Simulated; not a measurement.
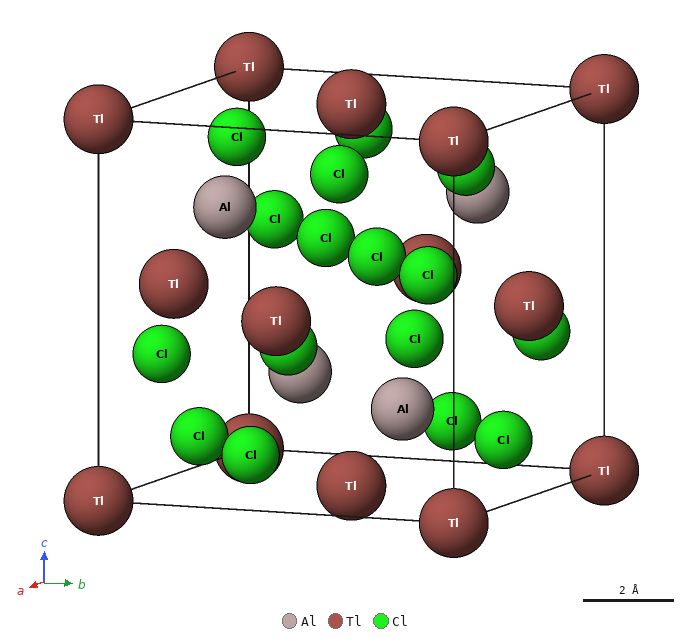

The crystal in a spheres-only representation, seen slightly off an axis. The frame is the conventional unit cell; atoms at its boundary are shown with their periodic copies. Cell: a = 8.67 Å, b = 8.67 Å, c = 8.67 Å, α = 90.00°, β = 90.00°, γ = 90.00°.

Starting structure: a structure type filled with these elements by a generator (whether the compound takes this form wasn't checked). Earlier steps of the study may have refined or changed the cell and positions. It went into a calculation with the program.

**Explain the picture.**

The compound is AlTlCl4. Space group F-43m (No. 216), lattice face-centred cubic. It has 24 atoms to the cell (4 Al, 4 Tl, 16 Cl).

Results below were computed with DFT PBE, scalar-relativistic, plane waves, PAW; the settings were a basis cut at 420 eV, k-points about 0.16 Å⁻¹ apart, Gaussian smearing of 0.1 eV, no spin polarisation.

**How large a gap does the method give, if there is one?**

No gap: in this calculation bands cross the Fermi level.

**What charge does Bader's analysis assign to each element?**

Al +0.81 e; Tl +0.74 e; Cl -0.39 e.

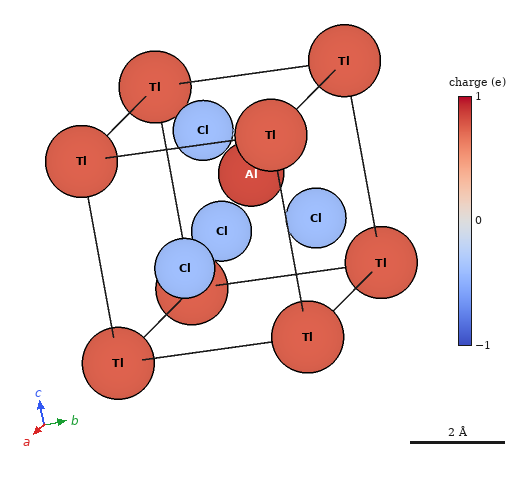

The atoms coloured by those charges. The run's cell of 6 atoms is drawn, so axes and origin can differ from the first picture.

**Is the structure in equilibrium?**

Yes. The largest force is 0.01 eV/Å. The pressure is 0.0 GPa, close to zero.

Cost: the PBE single point behind this (6 atoms in its input) took 89 s of wall time on one thread of Arm Neoverse V1, with a peak memory of 0.57 GiB. Launch command: `dft run input.yaml --threads 1 --pin off --max-ram 2048MiB --backend cpu --events-out ev --progress --plain --runs-dir out`. The host was shared with other jobs. The program was a development build.
